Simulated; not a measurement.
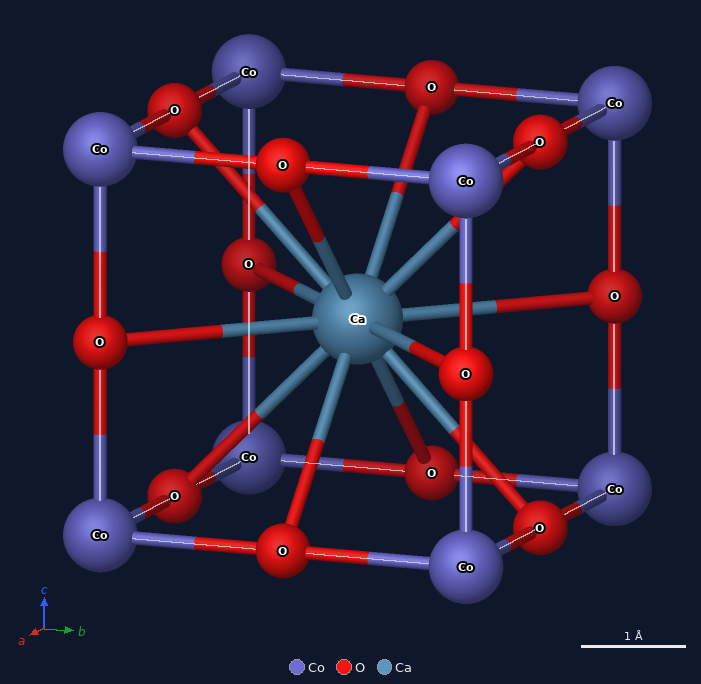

Ball-and-stick representation of a periodic structure, projected slightly off an axis. One simulation cell is outlined, and atoms on its boundary appear in each equivalent place.

```
CELL_PARAMETERS angstrom
3.82532 0.00000 0.00000
0.00000 3.82532 0.00000
0.00000 0.00000 3.82532
ATOMIC_POSITIONS crystal
Co 0.00000 0.00000 0.00000
O 0.50000 0.00000 0.00000
O 0.00000 0.50000 0.00000
O 0.00000 0.00000 0.50000
Ca 0.50000 0.50000 0.50000
```

Computational set-up: unnamed code, DFT, PAW plane waves, PBE+U, a kinetic-energy cutoff of 420 eV, k-point mesh 6×6×6, Gaussian smearing of 0.072 eV, U_eff = 3.78 eV on Co d, collinear spins. The state is ferromagnetic.

Q: Give the Bader charge of each element.

A: Ca +1.61 e; Co +1.55 e; O -1.05 e.

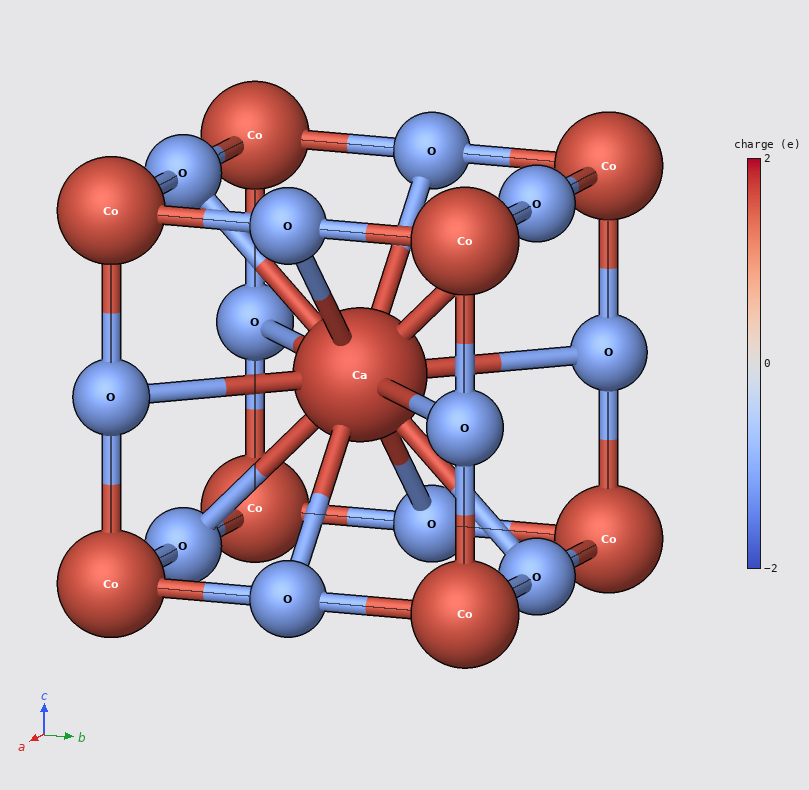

The atoms coloured by those charges.

The model is a generated cell, made by putting these elements into a known structure type (the compound may or may not exist in this form); its atoms and cell weren't optimised. It went into a calculation with the program.

The run behind this (5 atoms in its input) took 60 s (wall time) on one thread (processor not recorded). The program was a development build.
